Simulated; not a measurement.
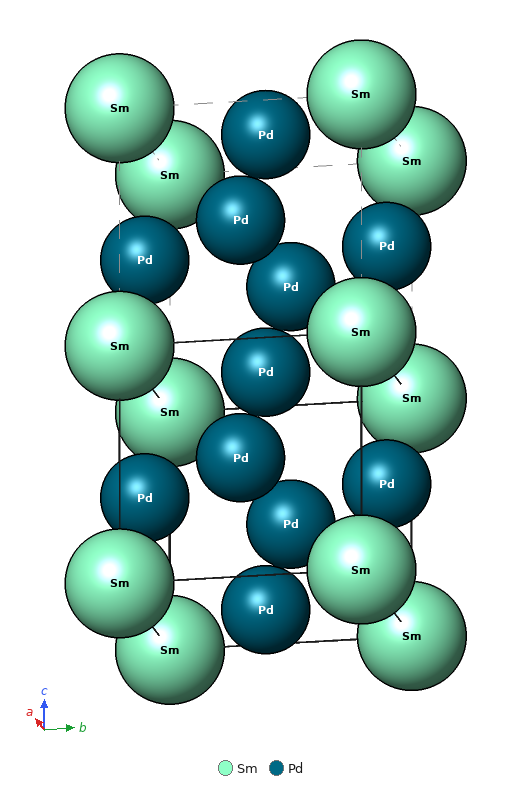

The structure above is drawn in spheres-only style and viewed from a general direction. Solid lines give the conventional unit cell, repeated here 1×1×2 times.

This is SmPd3. It belongs to space group Pm-3m (No. 221) and has a primitive cubic lattice. Among the common structure types it is Cu₃Au (L1₂) type. It has 4 atoms to the cell (1 Sm, 3 Pd). Sm bonds to twelve Pd in a cuboctahedral arrangement. Pd bonds to eight Pd and four Sm in a cuboctahedral arrangement.

The cell started as a structure type known for this compound. Earlier steps of the study, as a rule a relaxation of our own, may have changed the cell and positions, so they can lie some per cent off the listed ones. A calculation with the program used it as input.

Cost: the PBE+U single point behind this (4 atoms in its input) took 18 s of wall time on 2 threads of Arm Neoverse V2, with a peak memory of 0.4 GiB. The host was shared with other jobs. The program was a development build.
